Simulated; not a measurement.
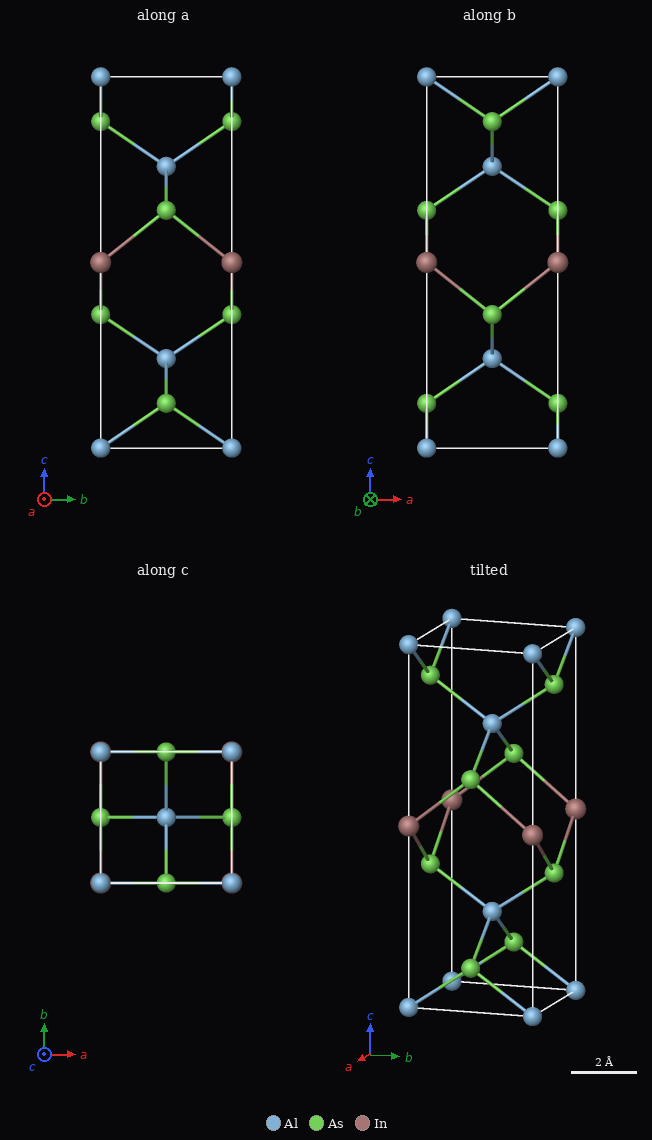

Ball-and-stick model, viewed along the a axis, along the b axis, along the c axis and slightly off an axis. The frame is the conventional unit cell; atoms at its boundary are shown with their periodic copies.

Lattice parameters: a = 4.0870 Å, b = 4.0870 Å, c = 11.5715 Å, α = 90.000°, β = 90.000°, γ = 90.000°.

Q: Put the structure into a CIF with its space group and independent sites, with free fractional coordinates to two decimals.

A:
```cif
data_structure
_symmetry_space_group_name_H-M 'P -4 m 2'
_symmetry_Int_Tables_number 115
_cell_length_a 4.0870
_cell_length_b 4.0870
_cell_length_c 11.5715
_cell_angle_alpha 90.000
_cell_angle_beta 90.000
_cell_angle_gamma 90.000
_cell_volume 193.28
loop_
_atom_site_label
_atom_site_type_symbol
_atom_site_symmetry_multiplicity
_atom_site_Wyckoff_symbol
_atom_site_fract_x
_atom_site_fract_y
_atom_site_fract_z
_atom_site_occupancy
Al1 Al 2 f 0.50 0.50 0.76 1
As1 As 2 g 0.50 0.00 0.88 1
Al2 Al 1 a 0.00 0.00 0.00 1
As2 As 2 g 0.50 0.00 0.36 1
In1 In 1 d 0.00 0.00 0.50 1
```

Origin of the cell: a structure type filled with these elements by a generator (whether the compound takes this form wasn't checked). Earlier steps of the study may have refined or changed the cell and positions. A calculation with the program used it as input.

The PBE band structure behind this (8 atoms in its input) took 19 s of wall time on 4 threads of Arm Neoverse V1, with a peak memory of 0.78 GiB. The command was `dft run input.yaml --threads 4 --pin off --max-ram 6451MiB --backend cpu --events-out ev --progress --plain --runs-dir out`. The host was shared, so the time is rough. The program was a development build.
